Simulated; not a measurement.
O$_{48}$Si$_{24}$: geometry relaxation (part 3 of 3)

Continued. System: O$_{48}$Si$_{24}$ (defect cell, 72 atoms in the cell). Method: DFT, PBEsol, PAW, plane waves; cutoff 420 eV, 1×1×1 k-mesh, Fermi–Dirac smearing of 0.01 eV.

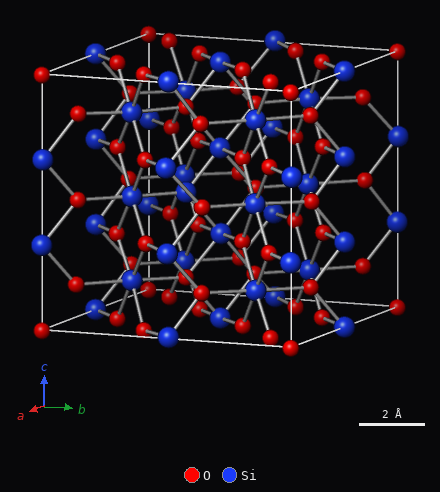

*The input geometry (ball-and-stick view of the cell of the calculation, seen slightly off an axis).*

### Output, continued
```
  atom  52  Si    -0.00885019    -0.00457451     0.00036340
  atom  53  Si     0.00366242    -0.00395688    -0.00432488
  atom  54  Si     0.00333690     0.00424566     0.00052127
  atom  55  Si    -0.01632615    -0.00280965     0.00349121
  atom  56  Si    -0.01709424     0.00057279    -0.00424030
  atom  57  Si     0.00142928     0.00177309     0.00103535
  atom  58  Si    -0.00096470    -0.00081772     0.01432630
  atom  59  Si    -0.01709774    -0.00111858     0.00760106
  atom  60  Si     0.00459545     0.00912538     0.01346953
  atom  61  Si    -0.00080013     0.01070317     0.00000891
  atom  62  Si    -0.00674142     0.00076372    -0.00042610
  atom  63  Si    -0.00475034     0.00385623     0.00083898
  atom  64  Si    -0.00579930     0.00621985     0.00046134
  atom  65  Si    -0.00699754     0.00813136    -0.00285380
  atom  66  Si     0.00684888    -0.01318395     0.00527134
  atom  67  Si     0.00938752     0.00766555     0.01797512
  atom  68  Si    -0.00200068     0.00790320     0.01785635
  atom  69  Si     0.00274093    -0.00392362     0.00298639
  atom  70  Si     0.00442946     0.01072909    -0.00120687
  atom  71  Si     0.00275997    -0.00336463    -0.00005699
  atom  72  Si     0.02203696    -0.00351101    -0.01050724
  max |Σ_I F_I| component: 1.76e-6 eV/Å
--- Band table (eV) ---
  k-point 0: bands = ["-12.6501", "-11.9872", "-11.8195", "-11.4668", "-11.3430", "-11.0391", "-10.9084", "-10.8258", "-10.6855", "-10.5595", ... 54 levels left out ..., "1.4839", "1.6518", "1.6838", "1.8645", "1.9139", "2.0347", "2.1259", "2.2094", "2.3516", "2.3825", "2.5121", "2.6244", "2.6891", "2.7554", "2.8458", "2.8868", "3.0104", "3.0876", "3.1535", "3.2110", "3.3325", "3.3711", "3.4349", "3.4736", "3.5817", "3.6750", "3.7575", "3.8094", "3.9030",
      "3.9798", "4.0446", "4.0894", "4.2124", "4.2726", "4.3464", "4.4353", "4.4724", "4.5694", "4.5984", "4.7028", "4.7664", "4.8309", "4.8890", "4.9737", "5.0251", "5.1024", "5.1358", "5.2122", "5.2425", "5.2939", "5.3677", "5.4513", "5.5212", "5.5715", "5.6523", "5.7381", "5.8044", "5.8415", "5.9019", "5.9367", "5.9769", "6.0278", "6.1088", "6.1327", "6.2166", "6.2380", "6.3151", "6.3828", "6.4279",
      "6.4854", "6.5221", "6.5919", "6.6276", "6.6963", "6.7204", "6.7938", "6.8300", "6.8802", "6.9194", "6.9672", "7.0167", "7.0850", "7.1379", "7.2023", "7.2463", "7.3026", "7.4133", "7.4415", "7.4897", "7.5866", "7.6432", "7.7176", "7.7415", "7.7855", "7.8356", "7.9713", "7.9987", "8.0832", "8.1155", "8.1622", "8.1977", "8.2697", "8.3053", "8.3683", "8.4234", "8.4371", "8.5280", "8.6449", "8.6834",
      "8.7776", "8.8360", "8.9414", "9.0108", "9.0624", "9.1521", "9.2024", "9.2878", "9.4374", "9.6017", "9.7179", "9.7524", "9.9107", "9.9723", "10.0510", "10.1693", "10.3482", "10.6756", "11.8185", "14.0764", "14.9482", "15.8167", "16.1635", "16.8725", "17.0384", "17.1242", "17.3151", "17.4423", "17.5533", "17.6519", "17.7123", "17.8500", "17.9069", "18.0442", "18.0961", "18.2008", "18.2689", "18.4282", "18.5234", "18.6693",
      "18.6999", "18.8301", "18.9260", "19.0290", "19.0709", "19.1169", "19.2908", "19.3789", "19.4206", "19.5940", "19.6936", "19.8403", "19.9593", "20.0320", "20.0827", "20.1507", "20.3365", "20.4270", "20.5318", "20.6811", "20.7532", "20.8494", "20.9181", "20.9646", "21.0591", "21.1467", "21.2083", "21.2888", "21.3286", "21.4202", "21.4750", "21.5303", "21.5986", "21.7062", "21.7769", "21.8296", "21.8748", "21.9322", "21.9678", "22.0645",
      "22.1593", "22.1902", "22.2771", "22.3679", "22.4352", "22.4969", "22.5250", "22.5693", "22.6336", "22.6799", "22.7824"]
--- Relaxed structure (30 steps of the walk, 28 accepted, 0 SCFs on fresh bases) ---
  F+E_penalty+E_count = -41894.20022419 eV   max|allowed force component| = 2.204e-2 eV/Å
  atoms:
    - { symbol: O, position: [-0.08620268898123494, 1.1730841354854986, 1.1167720774163465] }
    - { symbol: O, position: [0.16992154807743523, 0.15072125889587434, -0.006428039095968569] }
    - { symbol: O, position: [0.149309934556918, 0.1504641553988732, 0.32712765347489275] }
    - { symbol: O, position: [0.15423621027220558, 0.15214841461962775, 0.6685494029325579] }
    - { symbol: O, position: [0.15894215487994895, 0.650365093170596, 0.9972369913031778] }
    - { symbol: O, position: [0.16163739874039898, 0.6448272253479056, 0.33502488359710386] }
    - { symbol: O, position: [0.16203622138583212, 0.645497684759932, 0.6624755082595588] }
    - { symbol: O, position: [0.6454931147457547, 0.16680417030491893, 0.9966889778528443] }
    - { symbol: O, position: [0.6414695492540323, 0.1782381883047254, 0.34892268953171507] }
    - { symbol: O, position: [0.6409900412377126, 0.17479941100042196, 0.6406485868803946] }
    - { symbol: O, position: [0.649869177918155, 0.6485938974764394, -0.00277579212526669] }
    - { symbol: O, position: [0.6571460136769436, 0.6513801914992359, 0.3357256044463847] }
    - { symbol: O, position: [0.6577476942963211, 0.6526249305845676, 0.663088745734971] }
    - { symbol: O, position: [0.35664400531564133, 0.3505388844843381, 0.9972116000411012] }
    - { symbol: O, position: [0.3550278823820637, 0.3372163292928746, 0.34382133929919395] }
    - { symbol: O, position: [0.35658578029301097, 0.3381380422536205, 0.6481925399460738] }
    - { symbol: O, position: [0.3557121477941925, 0.8477398644413998, -0.002906185133168988] }
    - { symbol: O, position: [0.3568206952963455, 0.8396225348403605, 0.33628028537289895] }
    - { symbol: O, position: [0.35558230237645977, 0.8419787545482649, 0.6619366367418201] }
    - { symbol: O, position: [0.8348961086949991, 0.3790272874430658, 0.9819372176968939] }
    - { symbol: O, position: [0.8460165916090671, 0.3586157203430203, 0.3369677019266713] }
    - { symbol: O, position: [0.8457945885798006, 0.35730524135703423, 0.6547579811860734] }
    - { symbol: O, position: [0.8465745781036934, 0.839604151073589, -0.0008169606782499006] }
    - { symbol: O, position: [0.8559750082284864, 0.8278203704439795, 0.3397714893345423] }
    - { symbol: O, position: [0.8486400672546796, 0.8440128627582107, 0.6671963233185937] }
    - { symbol: O, position: [0.10471717371062979, 0.40472068447479553, 0.16516877474096803] }
    - { symbol: O, position: [0.09398737769940073, 0.40175953895043187, 0.49692773112036376] }
    - { symbol: O, position: [0.10287161041541737, 0.4019823870856023, 0.8273262497682314] }
    - { symbol: O, position: [0.11233788155771757, 0.892559979905641, 0.17745307435376825] }
    - { symbol: O, position: [0.10676613545776938, 0.8969167903553663, 0.5033371658765137] }
    - { symbol: O, position: [0.10591343313814221, 0.8965606216142952, 0.8231197529875043] }
    - { symbol: O, position: [0.5952352983442123, 0.41144448954049656, 0.16869557153350384] }
    - { symbol: O, position: [0.5934122854150553, 0.4057055573051982, 0.8216708541644728] }
    - { symbol: O, position: [0.603120776499966, 0.9027549647390017, 0.1663121102884484] }
    - { symbol: O, position: [0.6044394818142084, 0.9060572199495133, 0.4975090198531896] }
    - { symbol: O, position: [0.6049711439063982, 0.9063315478782648, 0.830432702565998] }
    - { symbol: O, position: [0.40949443451339207, 0.09499026938622038, 0.17025925670629835] }
    - { symbol: O, position: [0.4042779468713177, 0.09575208156106742, 0.49621149431291667] }
    - { symbol: O, position: [0.4114586518586621, 0.09633111974695191, 0.8238171039648575] }
    - { symbol: O, position: [0.40122292583196745, 0.5999072595757708, 0.1647933338148397] }
    - { symbol: O, position: [0.40726400376850164, 0.6004183172657286, 0.4988045481190327] }
    - { symbol: O, position: [0.40093592845533643, 0.6005275287673234, 0.8296596046828373] }
    - { symbol: O, position: [0.8654510335580702, 0.04925786745245464, 0.22122132793579932] }
    - { symbol: O, position: [0.9202512532488725, 0.08286353830856907, 0.5066466318034725] }
    - { symbol: O, position: [0.8821866757282152, 0.10827743942060954, 0.8093299015831642] }
    - { symbol: O, position: [0.9082707676482816, 0.5953087863933347, 0.16465668768818134] }
    - { symbol: O, position: [0.9105405337056034, 0.5981925293802401, 0.5000335911702461] }
    - { symbol: O, position: [0.9125093328080838, 0.6021407869450159, 0.8270438344945661] }
    - { symbol: Si, position: [0.014520927957986228, 0.9715837672075743, 0.3293378136434593] }
    - { symbol: Si, position: [-0.002300474242869834, -0.004751580130118697, 0.6932250564930095] }
    - { symbol: Si, position: [0.0075593255844700145, 0.5039030520000325, -0.0050962909879447935] }
    - { symbol: Si, position: [1.005970102258147, 0.5068019824532148, 0.3283288652616016] }
    - { symbol: Si, position: [0.005380075642849634, 0.5063036221783915, 0.666311352886389] }
    - { symbol: Si, position: [0.5055180342720847, 0.0031424808614704015, -0.0023378559601786755] }
    - { symbol: Si, position: [0.4996676507632757, -0.01807570507017339, 0.3265583965238119] }
    - { symbol: Si, position: [0.5004054782661521, -0.01715053375740927, 0.6683966172112717] }
    - { symbol: Si, position: [0.4984616485006333, 0.5041666446717499, -0.00545213301828052] }
    - { symbol: Si, position: [0.5025697774116574, 0.5222581290744801, 0.32757815135416907] }
    - { symbol: Si, position: [0.5032082060915347, 0.5204037052665814, 0.6693010378985593] }
    - { symbol: Si, position: [0.24620263525296765, 0.24023279441211262, 0.1546432208525306] }
    - { symbol: Si, position: [0.21614925350466271, 0.24556895675735343, 0.49667361398177434] }
    - { symbol: Si, position: [0.2522274274880699, 0.2423766630100111, 0.8373961215398411] }
    - { symbol: Si, position: [0.2479025809593599, 0.7554947196738854, 0.16217107483700724] }
    - { symbol: Si, position: [0.24760922325065254, 0.749838315515115, 0.49954626131735713] }
    - { symbol: Si, position: [0.24311541750161575, 0.7600521498022595, 0.833489995559888] }
    - { symbol: Si, position: [0.7497375828531299, 0.2764039712086107, 0.15154319800940536] }
    - { symbol: Si, position: [0.8021165083219736, 0.23312143024748283, 0.49348020286347444] }
    - { symbol: Si, position: [0.7563950685988554, 0.25519427736836137, 0.8286188499199233] }
    - { symbol: Si, position: [0.7620209520509645, 0.7529952732717257, 0.1593716421508377] }
    - { symbol: Si, position: [0.760108780807901, 0.746210713833128, 0.5020751928719047] }
    - { symbol: Si, position: [0.7611914043208781, 0.7525135293226108, 0.8403346087401509] }
    - { symbol: Si, position: [0.5111092006389624, 0.2762375346912812, 0.49478042325970717] }
--- Löwdin populations: 72 sites ---
  site symbol       q [e]
     0      O      6.3810
     1      O      6.7338
     2      O      6.6880
     3      O      6.6921
     4      O      6.6988
     5      O      6.7136
     6      O      6.7135
     7      O      6.6922
     8      O      6.6488
     9      O      6.6546
    10      O      6.7110
    11      O      6.7082
    12      O      6.7035
    13      O      6.7025
    14      O      6.6741
    15      O      6.6720
    16      O      6.7043
    17      O      6.7147
    18      O      6.7124
    19      O      6.6970
    20      O      6.6851
    21      O      6.6953
    22      O      6.7461
    23      O      6.6978
    24      O      6.7056
    25      O      6.6941
    26      O      6.7062
    27      O      6.7003
    28      O      6.7618
    29      O      6.7310
    30      O      6.7563
    31      O      6.6941
    32      O      6.7034
    33      O      6.6825
    34      O      6.6982
    35      O      6.6884
    36      O      6.6981
    37      O      6.6628
    38      O      6.6997
    39      O      6.7010
    40      O      6.6974
    41      O      6.7048
    42      O      6.4151
    43      O      6.7116
    44      O      6.7683
    45      O      6.6994
    46      O      6.7105
    47      O      6.7017
    48     Si      2.3594
    49     Si      2.3589
    50     Si      2.3803
    51     Si      2.3825
    52     Si      2.3802
    53     Si      2.3815
    54     Si      2.3877
    55     Si      2.3860
    56     Si      2.3868
    57     Si      2.5136
    58     Si      2.5013
    59     Si      2.3877
    60     Si      2.3719
    61     Si      2.3859
    62     Si      2.3791
    63     Si      2.3826
    64     Si      2.3761
    65     Si      2.3691
    66     Si      2.3665
    67     Si      2.3864
    68     Si      2.3781
    69     Si      2.3792
    70     Si      2.3764
    71     Si      2.8815
  spilling = 0.013095 (of n_electrons = 384.000000)
```

A run of the PBEsol relaxation behind this (72 atoms in its input) needed 90 s on 8 threads of Intel Xeon 6975P-C. Launch command: `dft run in.yaml --threads 8 --pin off --max-ram 13300MiB --runs-dir r --events-out ev --progress --plain`. The host was shared, and the program was a development build.
